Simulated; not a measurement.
System: ScAl3, space group P6_3/mmc, 8 atoms in the cell.

```yaml
crystal:
  lattice:
    - [5.86782, 0.00000, 0.00000]
    - [-2.93391, 5.08168, 0.00000]
    - [0.00000, 0.00000, 4.68615]
  atoms:
    - { symbol: Sc, position: [0.66667, 0.33333, 0.25000] }
    - { symbol: Sc, position: [0.33333, 0.66667, 0.75000] }
    - { symbol: Al, position: [0.84159, 0.15841, 0.75000] }
    - { symbol: Al, position: [0.31682, 0.15841, 0.75000] }
    - { symbol: Al, position: [0.84159, 0.68318, 0.75000] }
    - { symbol: Al, position: [0.15841, 0.84159, 0.25000] }
    - { symbol: Al, position: [0.68318, 0.84159, 0.25000] }
    - { symbol: Al, position: [0.15841, 0.31682, 0.25000] }
```

Level of theory: DFT PBE, scalar-relativistic, plane waves, PAW, no spin polarisation, 6×6×8 k mesh, 420 eV cutoff, Gaussian smearing of 0.1 eV.

Predict the main features of the band structure and density of states. The path is Γ–M–K–Γ–A–L–H–A|L–M|H–K.

A metal: 3 bands cross the Fermi level along this path. At Γ the nearest levels lie 0.40 eV below and 0.39 eV above the Fermi level. The density of states at the Fermi level isn't well fixed here: it changes fast, and within 0.3 eV it runs from 2 to 4.9 per eV and cell. By projected weight, the states within 0.3 eV of the Fermi level are Al (55 %) and Sc (45 %).

The structure is an invented one, so it need not be a known or stable phase.

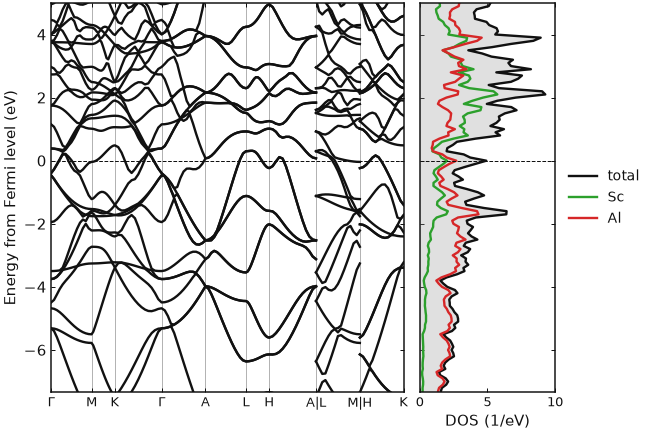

Band structure and density of states. Energies are counted from the Fermi level. The partial curves are projected on Löwdin-orthogonalised atomic shells.

Cost: a run of the PBE single point behind this (8 atoms in its input) took 3 min of wall time on one thread of Intel Xeon Platinum 8259CL (Skylake/Cascade Lake), with a peak memory of 0.69 GiB. Command: `dft run input.yaml --threads 1 --pin off --max-ram 2560MiB --backend cpu --events-out ev --progress --plain --runs-dir out`. The host was shared with other jobs. The program was a development build.
